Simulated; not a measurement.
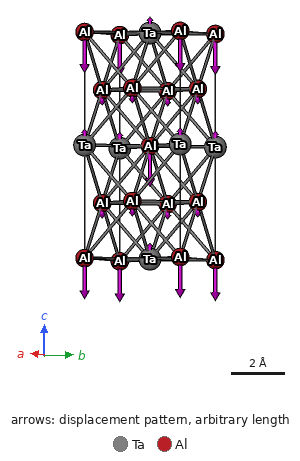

The lowest optical mode of solid TaAl₃ (a generated structure), space group I4/mmm (No. 139), at the zone centre. The purple arrows are the displacements of the atoms (eigenvector over the root of the mass), of arbitrary overall length and sign. A ball-and-stick model of the conventional cell (2 times the calculation's cell), seen from a free direction. Lengths and directions refer to the drawn axes.

Level of theory: DFT PBE, scalar-relativistic, plane waves, PAW.

The input:
```yaml
crystal:
  lattice:
    - [-1.9298586338, 1.9298586338, 4.2857707578]
    - [1.9298586338, -1.9298586338, 4.2857707578]
    - [1.9298586338, 1.9298586338, -4.2857707578]
  atoms:
    - { symbol: Ta, position: [0.5, 0.5, 0.0] }
    - { symbol: Al, position: [0.0, 0.0, 0.0] }
    - { symbol: Al, position: [0.75, 0.25, 0.5] }
    - { symbol: Al, position: [0.25, 0.75, 0.5] }
basis:
  ecutwfc: 420
kpoints:
  mp_grid: { grid: [16, 16, 16] }
hamiltonian:
  xc: pbe
scf:
  occupations: { method: fermi_dirac, width: 0.15 }
output:
  eigenvalues: true
phonons:
  method: dfpt
  eigenvectors: true
```

Command:
```bash
dft run input.yaml --threads 1 --pin off --max-ram 2560MiB --backend cpu --events-out ev --progress --plain --runs-dir out
```

The frequencies depend somewhat on the k-mesh and the smearing.

Q: Is this crystal at a minimum with respect to the drawn distortion?

A: Yes: this softest mode has a real frequency, and so have all others here. That speaks for this wave vector alone: the rest of the zone isn't judged here. This is the A₂u mode at 158 cm⁻¹, the lowest optical level, infrared-active by symmetry. The Al (2a) and Al (4d) sublattices move against the Ta sublattice, along c; the kinetic energy is shared as Al 77 %, Ta 23 %. In this calculation the crystal has no gap, so free carriers would screen its infrared response.

Time and hardware: the PBE phonon run behind this took 4.2 min (wall time) on one thread of Intel Xeon 6975P-C (Granite Rapids), with a peak memory of 2 GiB. The host was shared, so the time is rough. The program was a development build.
